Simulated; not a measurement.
Run report: Mo4Te8Cl, nudged elastic band (part 1 of 3)

- system: Mo4Te8Cl (slab, 13 atoms in the cell)
- method: DFT PBE-D3(BJ), scalar-relativistic, plane waves, PAW, spin-polarised

It belongs to a series of runs on one base structure; here: band between the two ends. Figures and captions count atoms from 1; the log counts them from 0 in places.

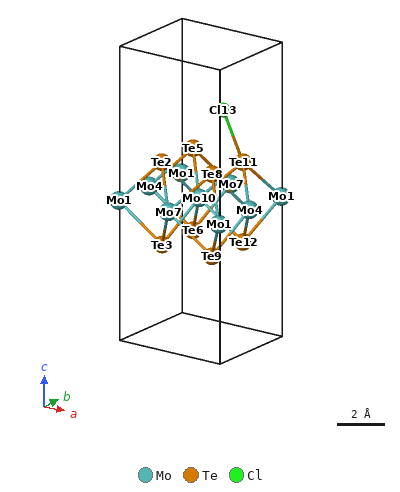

Figure 1. The input geometry (ball-and-stick view of the cell of the calculation, with the vacuum cut short, seen slightly off an axis; atoms are numbered from 1 in the order of the input). Near neighbours in the crystal (not all of them lie inside the picture): Mo has 6 Te at 2.68 to 2.74 Å; Te has 3 Mo at 2.72 to 2.74 Å; Te has 1 Cl at 2.64 Å and 3 Mo at 2.68 to 2.74 Å; Cl has 1 Te at 2.64 Å.

Summary:

```csv
quantity,value
outcome,converged
"highest image above the start",0.086 eV
"highest image above the end",0.086 eV
electrons treated,191
hardware,"4 threads of AMD EPYC (Zen 5), 16 GiB of memory available, shared host"
wall time,3.9 min (CPU time 11 min)
peak memory,5.3 GiB
```

Notes:

The program warns: spin is on but no starting moments are given. The k-point mesh may be coarse for a cell of this size, so the results may not be converged.

Input file:
```yaml
crystal:
  lattice:
    - [7.1, 0.0, 0.0]
    - [-3.55, 6.14878, 0.0]
    - [0.0, 0.0, 16.15]
  atoms:
    - { symbol: Mo, position: [-0.01519678, 0.00657494, 0.15291392] }
    - { symbol: Te, position: [0.31439424, 0.16739183, 0.26671037] }
    - { symbol: Te, position: [0.31715148, 0.16804421, 0.04190638] }
    - { symbol: Mo, position: [-0.01847705, 0.49856907, 0.15483489] }
    - { symbol: Te, position: [0.31530072, 0.66776733, 0.26698485] }
    - { symbol: Te, position: [0.31523604, 0.66761473, 0.04312038] }
    - { symbol: Mo, position: [0.4820701, 0.00116638, 0.15480831] }
    - { symbol: Te, position: [0.81596533, 0.16739147, 0.26671881] }
    - { symbol: Te, position: [0.81385863, 0.16802518, 0.04191299] }
    - { symbol: Mo, position: [0.47987817, 0.49853916, 0.15482523] }
    - { symbol: Te, position: [0.81398004, 0.66518629, 0.26154675] }
    - { symbol: Te, position: [0.81505099, 0.66724472, 0.04344109] }
    - { symbol: Cl, position: [0.72707568, 0.49062967, 0.41095685] }
magnetization:
  spin_polarized: true
basis:
  ecutwfc: 420.0
kpoints:
  mp_grid: { grid: [2, 2, 1] }
hamiltonian:
  xc: pbe
  dispersion: d3bj
scf:
  occupations: { method: gaussian, width: 0.05 }
  lower_state_search: "off"
neb:
  images: 5
  f_tol: 0.03
  initial_path: idpp
  max_iterations: 80
  final_atoms:
    - { symbol: Mo, position: [-0.0179299, 0.00116638, 0.15480831] }
    - { symbol: Te, position: [0.31596533, 0.16739147, 0.26671881] }
    - { symbol: Te, position: [0.31385863, 0.16802518, 0.04191299] }
    - { symbol: Mo, position: [-0.02012183, 0.49853916, 0.15482523] }
    - { symbol: Te, position: [0.31398004, 0.66518629, 0.26154675] }
    - { symbol: Te, position: [0.31505099, 0.66724472, 0.04344109] }
    - { symbol: Mo, position: [0.48480322, 0.00657494, 0.15291392] }
    - { symbol: Te, position: [0.81439424, 0.16739183, 0.26671037] }
    - { symbol: Te, position: [0.81715148, 0.16804421, 0.04190638] }
    - { symbol: Mo, position: [0.48152295, 0.49856907, 0.15483489] }
    - { symbol: Te, position: [0.81530072, 0.66776733, 0.26698485] }
    - { symbol: Te, position: [0.81523604, 0.66761473, 0.04312038] }
    - { symbol: Cl, position: [1.22707568, 0.49062967, 0.41095685] }
  order_check: true
```

Run as:
```bash
dft run input.yaml --threads 4 --pin off --max-ram 10240MiB --backend cpu --events-out ev --progress --plain --runs-dir out
```

Output:
```
Warning: neb: disabling space-group detection — the band's intermediate images generally break the endpoint symmetry, so no spatial operation reduces the k-mesh or symmetrises the density, except that a semilocal band can use its path's symmetry ahead of convergence; time reversal is kept, so that k and −k are solved as one point where they differ and the mesh holds both, and exact exchange and, on two spinor components, a DFT+U term hold to it where the run has them: on two components no moment then forms, and a state that bears one, which a typed moment (crystal.atoms[].spin; refused beside efield: under a hybrid functional) reaches, can lie lower, under hf by electronvolts; crystal.symmetry.detect: false (a key that needs symmetry detection or time reversal refuses this as the deck is read) with time_reversal: false beside it drops time reversal too
Engine: dft, x86_64-unknown-linux-gnu
Pseudopotentials: kind: paw
Pseudopotential: Mo, paw, valence charge 14, recommended cutoff 420 eV (normal), Mo.paw
Pseudopotential: Te, paw, valence charge 16, recommended cutoff 420 eV (normal), Te.paw
Pseudopotential: Cl, paw, valence charge 7, recommended cutoff 420 eV (normal), Cl.paw
Functional definition: PBE
  parameter kappa = 0.804
  parameter beta = 0.06672455060314922
  exchange = pbe_x(kappa = kappa, mu = beta*pi^2/3)
  correlation = pbe_c(beta = beta)
parallel-image band execution: 4 concurrent image workers
NEB image 0
Crystal: 13 atoms, lattice volume = 705.050 Å³
Basis set: ecut = 420 eV, 13823 PW (Γ), exchange–correlation on 96×96×216 points (8 copies of the dense FFT grid, shifted against one another)
Bands: 115, of which v1, the nominal top of the filled ones, is band 96 counted from 1 (95 counted from 0)
Symmetry: 1 space group operations
k-points: 4
Non-local potential: Mo, projectors of the file, l = 0: 3, l = 1: 2, l = 2: 2, l = 3: 1
Non-local potential: Te, projectors of the file, l = 0: 2, l = 1: 2, l = 2: 2, l = 3: 2
Non-local potential: Cl, projectors of the file, l = 0: 2, l = 1: 2, l = 2: 2
PAW form: soft (Blöchl's): semilocal exchange-correlation on the pseudo side does not see the compensation charge
PAW one-centre angular grid: Mo, 590 points (default); XC on 64 Gauss nodes
PAW one-centre angular grid: Te, 590 points (default); XC on 64 Gauss nodes
PAW one-centre angular grid: Cl, 110 points (default); XC on 64 Gauss nodes
Initial density: superposition of atomic densities (neutral atoms: chi_scale 0, normalization atom)
Initial wavefunctions: pseudopotential atomic-orbital guess
Functional: x = pbe(κ = 0.804, μ = 0.2195149727645171), c = pbe(β = 0.06672455060314922)
SCF iter   1: F=—  HF=-76754.416696 eV  |F-HF|=—  |Δ(HF+E_count)|=         —  Δρ=1.73e-2 (↑1.73e-2 ↓1.73e-2)  dr2=1.30e1  dr2_m=0.00e0  M=0.000 μB ∫|m|=0.000 μB  β_m=0.30  ethr=3.10e-3  ⟨swp⟩=8.8  Hψ=1930  notcnv=0  defer=1
preconditioner: auto → LDOS  [metal: Δε(μ)=0.000 eV  Ē_g=7.671 eV  σ=0.050 eV  W_gap=0.00  n_scr=136 (ndim 8)  ℏωp=12.4 eV  f_vac=0.512  D(μ)=11.29/eV (n_scr^D=50)]
spin=Collinear: LDOS preconditioning applied to the charge; magnetization (m = ρ↑ − ρ↓) channel mixes plain (no charge-response kernel on spin).
SCF iter   2: F=—  HF=-76752.336651 eV  |F-HF|=—  |Δ(HF+E_count)|=    2.08e0  Δρ=1.04e-2 (↑1.04e-2 ↓1.04e-2)  dr2=4.50e0  dr2_m=0.00e0  M=0.000 μB ∫|m|=0.000 μB  β_m=0.47  ethr=3.10e-3  ⟨swp⟩=2.0  Hψ=643  notcnv=0  defer=56
SCF iter   3: F=—  HF=-76751.507369 eV  |F-HF|=—  |Δ(HF+E_count)|=   8.29e-1  Δρ=4.04e-3 (↑4.04e-3 ↓4.04e-3)  dr2=7.89e-1  dr2_m=0.00e0  M=0.000 μB ∫|m|=0.000 μB  β_m=0.58  ethr=2.35e-3  ⟨swp⟩=2.0  Hψ=535  notcnv=0  defer=56
SCF iter   4: F=—  HF=-76751.468451 eV  |F-HF|=—  |Δ(HF+E_count)|=   3.89e-2  Δρ=2.30e-3 (↑2.30e-3 ↓2.30e-3)  dr2=3.71e-1  dr2_m=0.00e0  M=0.000 μB ∫|m|=0.000 μB  β_m=0.74  ethr=4.13e-4  ⟨swp⟩=2.8  Hψ=577  notcnv=0  defer=52
SCF iter   5: F=—  HF=-76751.434434 eV  |F-HF|=—  |Δ(HF+E_count)|=   3.40e-2  Δρ=1.50e-3 (↑1.50e-3 ↓1.50e-3)  dr2=1.48e-1  dr2_m=0.00e0  M=0.000 μB ∫|m|=0.000 μB  β_m=0.75  ethr=1.94e-4  ⟨swp⟩=2.0  Hψ=564  notcnv=0  defer=52
SCF iter   6: F=—  HF=-76751.413657 eV  |F-HF|=—  |Δ(HF+E_count)|=   2.08e-2  Δρ=8.63e-4 (↑8.63e-4 ↓8.63e-4)  dr2=5.47e-2  dr2_m=0.00e0  M=0.000 μB ∫|m|=0.000 μB  β_m=0.71  ethr=7.73e-5  ⟨swp⟩=2.0  Hψ=784  notcnv=0  defer=52
SCF iter   7: F=—  HF=-76751.405868 eV  |F-HF|=—  |Δ(HF+E_count)|=   7.79e-3  Δρ=4.97e-4 (↑4.97e-4 ↓4.97e-4)  dr2=1.60e-2  dr2_m=0.00e0  M=0.000 μB ∫|m|=0.000 μB  β_m=0.66  ethr=2.86e-5  ⟨swp⟩=2.0  Hψ=598  notcnv=0  defer=52
SCF iter   8: F=—  HF=-76751.404678 eV  |F-HF|=—  |Δ(HF+E_count)|=   1.19e-3  Δρ=3.10e-4 (↑3.10e-4 ↓3.10e-4)  dr2=5.38e-3  dr2_m=0.00e0  M=0.000 μB ∫|m|=0.000 μB  β_m=0.64  ethr=8.37e-6  ⟨swp⟩=2.0  Hψ=528  notcnv=0  defer=52
SCF iter   9: F=—  HF=-76751.404463 eV  |F-HF|=—  |Δ(HF+E_count)|=   2.15e-4  Δρ=1.64e-4 (↑1.64e-4 ↓1.64e-4)  dr2=1.69e-3  dr2_m=0.00e0  M=0.000 μB ∫|m|=0.000 μB  β_m=0.61  ethr=2.82e-6  ⟨swp⟩=2.0  Hψ=561  notcnv=0  defer=52
SCF iter  10: F=—  HF=-76751.404354 eV  |F-HF|=—  |Δ(HF+E_count)|=   1.09e-4  Δρ=9.15e-5 (↑9.15e-5 ↓9.15e-5)  dr2=3.55e-4  dr2_m=0.00e0  M=0.000 μB ∫|m|=0.000 μB  β_m=0.61  ethr=8.87e-7  ⟨swp⟩=2.0  Hψ=477  notcnv=0  defer=52
SCF iter  11: F=—  HF=-76751.404345 eV  |F-HF|=—  |Δ(HF+E_count)|=   9.67e-6  Δρ=5.08e-5 (↑5.08e-5 ↓5.08e-5)  dr2=1.73e-4  dr2_m=0.00e0  M=0.000 μB ∫|m|=0.000 μB  β_m=0.57  ethr=1.86e-7  ⟨swp⟩=2.0  Hψ=528  notcnv=0  defer=52
SCF iter  12: F=—  HF=-76751.404335 eV  |F-HF|=—  |Δ(HF+E_count)|=   1.01e-5  Δρ=2.39e-5 (↑2.39e-5 ↓2.39e-5)  dr2=3.48e-5  dr2_m=0.00e0  M=0.000 μB ∫|m|=0.000 μB  β_m=0.59  ethr=9.03e-8  ⟨swp⟩=2.0  Hψ=504  notcnv=0  defer=52
SCF iter  13: F=—  HF=-76751.404798 eV  |F-HF|=—  |Δ(HF+E_count)|=   4.64e-4  Δρ=1.14e-5 (↑1.14e-5 ↓1.14e-5)  dr2=9.92e-6  dr2_m=0.00e0  M=0.000 μB ∫|m|=0.000 μB  β_m=0.69  ethr=1.82e-8  ⟨swp⟩=2.0  Hψ=551  notcnv=0  defer=52
SCF iter  14: F=—  HF=-76751.404798 eV  |F-HF|=—  |Δ(HF+E_count)|=   1.59e-7  Δρ=8.85e-6 (↑8.85e-6 ↓8.85e-6)  dr2=7.27e-6  dr2_m=0.00e0  M=0.000 μB ∫|m|=0.000 μB  β_m=0.69  ethr=5.19e-9  ⟨swp⟩=2.0  Hψ=557  notcnv=0  defer=52
SCF iter  15: F=—  HF=-76751.404797 eV  |F-HF|=—  |Δ(HF+E_count)|=   6.79e-7  Δρ=4.72e-6 (↑4.72e-6 ↓4.72e-6)  dr2=1.58e-6  dr2_m=0.00e0  M=0.000 μB ∫|m|=0.000 μB  β_m=0.68  ethr=3.81e-9  ⟨swp⟩=2.0  Hψ=541  notcnv=0  defer=52
SCF iter  16: F=—  HF=-76751.404797 eV  |F-HF|=—  |Δ(HF+E_count)|=   1.41e-7  Δρ=2.78e-6 (↑2.78e-6 ↓2.78e-6)  dr2=5.94e-7  dr2_m=0.00e0  M=0.000 μB ∫|m|=0.000 μB  β_m=0.69  ethr=8.25e-10  ⟨swp⟩=2.0  Hψ=781  notcnv=0  defer=52
SCF iter  17: F=—  HF=-76751.404797 eV  |F-HF|=—  |Δ(HF+E_count)|=   1.40e-8  Δρ=1.57e-6 (↑1.57e-6 ↓1.57e-6)  dr2=1.76e-7  dr2_m=0.00e0  M=0.000 μB ∫|m|=0.000 μB  β_m=0.62  ethr=3.11e-10  ⟨swp⟩=2.0  Hψ=549  notcnv=0  defer=52
SCF iter  18: F=-76751.404797 eV  HF=-76751.404797 eV  |F-HF|=7.60e-8  |Δ(HF+E_count)|=   1.70e-9  Δρ=1.02e-6 (↑1.02e-6 ↓1.02e-6)  dr2=8.58e-8  dr2_m=0.00e0  M=0.000 μB ∫|m|=0.000 μB  ethr=5.24e-11  ⟨swp⟩=4.0  Hψ=1141  notcnv=0
SCF 1 converged in 18 iterations: F = -76751.404797 eV  dr2 = 8.58e-8
  greatest PAW one-centre occupation: 0.998 electrons in one spin orbital (limit 2), on the Mo atom at site 0 (counted from 0), in its partial waves of l = 0
NSCF: frozen V_eff on 4 k-points
NEB image 6
SCF iter   1: F=—  HF=-76754.416483 eV  |F-HF|=—  |Δ(HF+E_count)|=         —  Δρ=1.73e-2 (↑1.73e-2 ↓1.73e-2)  dr2=1.30e1  dr2_m=0.00e0  M=0.000 μB ∫|m|=0.000 μB  β_m=0.30  ethr=3.10e-3  ⟨swp⟩=8.8  Hψ=1927  notcnv=0  defer=3
spin=Collinear: LDOS preconditioning applied to the charge; magnetization (m = ρ↑ − ρ↓) channel mixes plain (no charge-response kernel on spin).
SCF iter   2: F=—  HF=-76752.336330 eV  |F-HF|=—  |Δ(HF+E_count)|=    2.08e0  Δρ=1.04e-2 (↑1.04e-2 ↓1.04e-2)  dr2=4.50e0  dr2_m=0.00e0  M=0.000 μB ∫|m|=0.000 μB  β_m=0.47  ethr=3.10e-3  ⟨swp⟩=2.0  Hψ=643  notcnv=0  defer=56
SCF iter   3: F=—  HF=-76751.507498 eV  |F-HF|=—  |Δ(HF+E_count)|=   8.29e-1  Δρ=4.05e-3 (↑4.05e-3 ↓4.05e-3)  dr2=7.90e-1  dr2_m=0.00e0  M=0.000 μB ∫|m|=0.000 μB  β_m=0.58  ethr=2.35e-3  ⟨swp⟩=2.0  Hψ=536  notcnv=0  defer=56
SCF iter   4: F=—  HF=-76751.468426 eV  |F-HF|=—  |Δ(HF+E_count)|=   3.91e-2  Δρ=2.30e-3 (↑2.30e-3 ↓2.30e-3)  dr2=3.72e-1  dr2_m=0.00e0  M=0.000 μB ∫|m|=0.000 μB  β_m=0.74  ethr=4.13e-4  ⟨swp⟩=3.0  Hψ=579  notcnv=0  defer=52
SCF iter   5: F=—  HF=-76751.434288 eV  |F-HF|=—  |Δ(HF+E_count)|=   3.41e-2  Δρ=1.49e-3 (↑1.49e-3 ↓1.49e-3)  dr2=1.46e-1  dr2_m=0.00e0  M=0.000 μB ∫|m|=0.000 μB  β_m=0.75  ethr=1.95e-4  ⟨swp⟩=2.0  Hψ=564  notcnv=0  defer=52
SCF iter   6: F=—  HF=-76751.413469 eV  |F-HF|=—  |Δ(HF+E_count)|=   2.08e-2  Δρ=8.48e-4 (↑8.48e-4 ↓8.48e-4)  dr2=5.28e-2  dr2_m=0.00e0  M=0.000 μB ∫|m|=0.000 μB  β_m=0.71  ethr=7.64e-5  ⟨swp⟩=2.0  Hψ=782  notcnv=0  defer=52
[...]
  greatest PAW one-centre occupation: 0.998 electrons in one spin orbital (limit 2), on the Mo atom at site 6 (counted from 0), in its partial waves of l = 0
NSCF: frozen V_eff on 4 k-points
NEB end point (image 0): max|allowed force component| = 4.696e-3 eV/Å (the criterion of neb.relax_end_points is 1.000e-2)
NEB end point (image 6): max|allowed force component| = 4.725e-3 eV/Å (the criterion of neb.relax_end_points is 1.000e-2)
NEB image 1
preconditioner: auto → LDOS  [metal: Δε(μ)=0.018 eV  Ē_g=7.651 eV  σ=0.050 eV  W_gap=0.20  n_scr=136 (ndim 8)  ℏωp=12.4 eV  f_vac=0.509  D(μ)=14.77/eV (n_scr^D=94)]
spin=Collinear: LDOS preconditioning applied to the charge; magnetization (m = ρ↑ − ρ↓) channel mixes plain (no charge-response kernel on spin).
preconditioner: auto → Resta (q_TF=auto, 2.195 Å⁻¹)  ε∞=3.8  [insulator: Δε(μ)=0.101 eV  Ē_g=7.439 eV  σ=0.050 eV  W_gap=0.62  n_scr=136 (ndim 8)  ℏωp=12.4 eV  f_vac=0.512  D(μ)=15.69/eV (n_scr^D=94)  ε∞_Penn≈3.8  vacuum switching on, ρ_ref=4.0e-3 e/Å³]
spin=Collinear: Resta preconditioning applied to the charge; magnetization (m = ρ↑ − ρ↓) channel mixes plain (no charge-response kernel on spin).
NEB image 2
preconditioner: auto → LDOS  [metal: Δε(μ)=0.046 eV  Ē_g=7.645 eV  σ=0.050 eV  W_gap=0.48  n_scr=136 (ndim 8)  ℏωp=12.4 eV  f_vac=0.507  D(μ)=16.67/eV (n_scr^D=100)]
spin=Collinear: LDOS preconditioning applied to the charge; magnetization (m = ρ↑ − ρ↓) channel mixes plain (no charge-response kernel on spin).
  greatest PAW one-centre occupation: 0.998 electrons in one spin orbital (limit 2), on the Mo atom at site 9 (counted from 0), in its partial waves of l = 0
NEB image 3
preconditioner: auto → Resta (q_TF=auto, 2.195 Å⁻¹)  ε∞=3.6  [insulator: Δε(μ)=0.050 eV  Ē_g=7.645 eV  σ=0.050 eV  W_gap=0.52  n_scr=136 (ndim 8)  ℏωp=12.4 eV  f_vac=0.507  D(μ)=17.26/eV (n_scr^D=112)  ε∞_Penn≈3.6  vacuum switching on, ρ_ref=4.2e-3 e/Å³]
spin=Collinear: Resta preconditioning applied to the charge; magnetization (m = ρ↑ − ρ↓) channel mixes plain (no charge-response kernel on spin).
preconditioner: auto → LDOS  [metal: Δε(μ)=0.035 eV  Ē_g=7.206 eV  σ=0.050 eV  W_gap=0.38  n_scr=136 (ndim 8)  ℏωp=12.4 eV  f_vac=0.509  D(μ)=12.51/eV (n_scr^D=56)]
spin=Collinear: LDOS preconditioning applied to the charge; magnetization (m = ρ↑ − ρ↓) channel mixes plain (no charge-response kernel on spin).
NEB image 4
preconditioner: auto → LDOS  [metal: Δε(μ)=0.046 eV  Ē_g=7.645 eV  σ=0.050 eV  W_gap=0.48  n_scr=136 (ndim 8)  ℏωp=12.4 eV  f_vac=0.507  D(μ)=16.64/eV (n_scr^D=100)]
spin=Collinear: LDOS preconditioning applied to the charge; magnetization (m = ρ↑ − ρ↓) channel mixes plain (no charge-response kernel on spin).
NEB image 5
preconditioner: auto → LDOS  [metal: Δε(μ)=0.019 eV  Ē_g=7.651 eV  σ=0.050 eV  W_gap=0.20  n_scr=136 (ndim 8)  ℏωp=12.4 eV  f_vac=0.509  D(μ)=14.77/eV (n_scr^D=94)]
spin=Collinear: LDOS preconditioning applied to the charge; magnetization (m = ρ↑ − ρ↓) channel mixes plain (no charge-response kernel on spin).
preconditioner: auto → Resta (q_TF=auto, 2.195 Å⁻¹)  ε∞=3.8  [insulator: Δε(μ)=0.103 eV  Ē_g=7.439 eV  σ=0.050 eV  W_gap=0.62  n_scr=136 (ndim 8)  ℏωp=12.4 eV  f_vac=0.512  D(μ)=15.68/eV (n_scr^D=94)  ε∞_Penn≈3.8  vacuum switching on, ρ_ref=4.0e-3 e/Å³]
spin=Collinear: Resta preconditioning applied to the charge; magnetization (m = ρ↑ − ρ↓) channel mixes plain (no charge-response kernel on spin).
NEB iter   1: max|band force component| = 6.959e-1 eV/Å  barrier→ = 0.4822 eV  barrier← = 0.4822 eV  Δτ_max = 0.1193 Å  (111 SCF iters)
  M     (μB):  +0.0000  +0.0000  +0.0000  +0.0000  +0.0000  +0.0000  +0.0000
  M_abs (μB):   0.0000   0.0000   0.0000   0.0000   0.0000   0.0000   0.0000
```
